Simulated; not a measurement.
System: CaTi₂PbO₆, space group P4/mmm (No. 123) (cell built by us, not taken from a database).

The given structure:
```yaml
crystal:
  lattice:
    - [3.87845, 0.00000, 0.00000]
    - [0.00000, 3.87845, 0.00000]
    - [0.00000, 0.00000, 7.76683]
  atoms:
    - { symbol: Ca, position: [0.00000, 0.00000, 0.00000] }
    - { symbol: Ti, position: [0.50000, 0.50000, 0.24489] }
    - { symbol: O, position: [0.00000, 0.50000, 0.23886] }
    - { symbol: O, position: [0.50000, 0.00000, 0.23886] }
    - { symbol: O, position: [0.50000, 0.50000, 0.00000] }
    - { symbol: Pb, position: [0.00000, 0.00000, 0.50000] }
    - { symbol: Ti, position: [0.50000, 0.50000, 0.75511] }
    - { symbol: O, position: [0.00000, 0.50000, 0.76114] }
    - { symbol: O, position: [0.50000, 0.00000, 0.76114] }
    - { symbol: O, position: [0.50000, 0.50000, 0.50000] }
```

Computed with an electronic-structure code: perturbation theory at the zone centre of a relaxed insulator, optical modes (intensities summed over a level), dielectric tensors and Born charges, a negative frequency is imaginary, spin-unpolarised plane waves. Level: PBEsol, no spin-orbit coupling.

periodic directions 3; potentials PAW; wave cutoff 420 eV; k mesh 6×6×4.

Describe the result: the infrared spectrum of the zone-centre phonons.

Three modes are imaginary, the softest at 145.3i cm⁻¹, so the structure is dynamically unstable. The strongest infrared line is at 537.9 cm⁻¹, followed by 139.3 (57 % of it), 518.3 (40 % of it) and 121.2 (19 % of it).

```
frequency (cm⁻¹)  degeneracy  infrared ((debye/Å)²/amu)
          -145.3           2                        250
          -136.4           1                        124
            38.4           2                      0.146
            97.3           2                          0
           121.2           1                       14.4
           126.5           2                          0
           139.3           2                       43.8
           174.4           1                       6.35
           192.5           1                          0
           193.1           2                       0.25
           240.8           1                          0
           264.6           1                          0
           277.1           2                      0.013
           511.8           2                          0
           511.9           1                          0
           518.3           1                       30.7
           537.9           2                       76.6
           767.0           1                       11.3
```

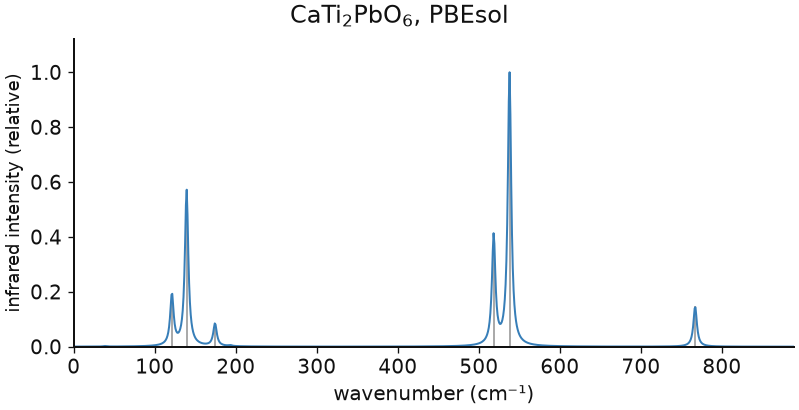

Lines are broadened by Lorentzians of 5.1 cm⁻¹ full width; the spectrum is scaled to its strongest line. These are zero-field (TO) frequencies; inactive modes don't show. Modes with imaginary frequency are left out of the spectrum.

The PBEsol phonon run behind this took 7.8 min of wall time on 4 threads of Arm Neoverse N1, with a peak memory of 2.2 GiB. Command: `dft run input.yaml --threads 4 --pin off --max-ram 6451MiB --backend cpu --events-out ev --progress --plain --runs-dir out`. The host was shared, and the program was a development build.
